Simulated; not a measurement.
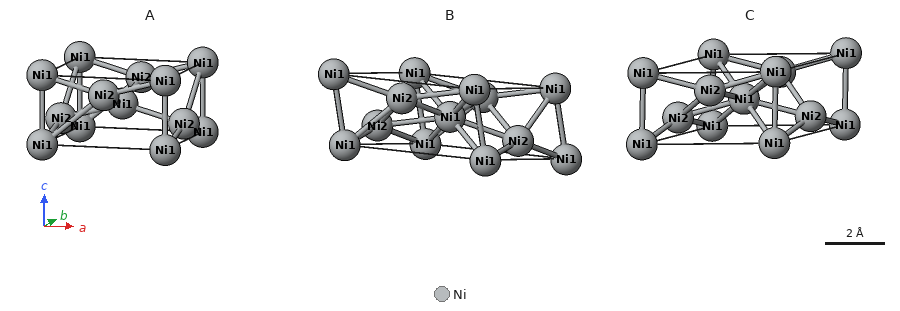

3 geometries from one relaxation of crystalline Ni (a generated structure, set up in I4_1/amd), in shuffled order. A ball-and-stick model of the conventional cell (2 times the calculation's cell), seen slightly off an axis. Lengths and directions refer to the drawn axes.

Phase: beta-Sn type.

Method: DFT, RPBE, plane waves (420 eV) with PAW, scalar-relativistic. (plane-wave cutoff 420 eV; k-point mesh 15 × 15 × 10; occupations fermi dirac; smearing width 0.05 eV; collinear spin; cell and atoms relaxed; force threshold 0.01 eV/Å; at most 60 steps)

Question: Order the frames from highest to lowest energy.

Answer: A, C, B. They are steps 0, 10, 30, at +458 meV per atom, +204 meV per atom relative to the last. The largest moves relative to the cell, 0.18 Å, are those of Ni1 and Ni2. Ni2 goes along [−1 1 0]. Cell: a = b 4.382 → 4.827 Å (+10.2 %), c 2.393 → 2.509 Å (+4.9 %), α 90.0° → 105.1°, β 90.0° → 105.1°, γ 90.0° → 53.5°. Volume −2.1 %. Near-neighbour distances that change, for instance: Ni1–Ni1 3.322 → 2.509 Å, Ni1–Ni2 2.832 → 2.521 Å, Ni1–Ni2 (another image) 2.271 → 2.519 Å, Ni1–Ni1 (another image) 2.393 → 2.509 Å. New near contacts form: Ni1–Ni1 (3.32 → 2.51 Å), Ni2–Ni2 (3.32 → 2.51 Å). The space group (tolerance 0.01 Å) goes from I4_1/amd (No. 141) to P6_3/mmc (No. 194). After 27 accepted moves (30 points after the start) the energy has fallen by 458 meV per atom. The largest force component goes from 0.0011 to under 0.0001 eV/Å. The pressure goes from 13.20 to −0.02 GPa. The SCF was repeated 3 times at an unchanged geometry on a basis and grid sized afresh for the cell, which shifted the energy by 76.9 meV per atom at most. The program noted that the starting moments weren't kept. The run took of the order of 26 core-minutes on a shared host.
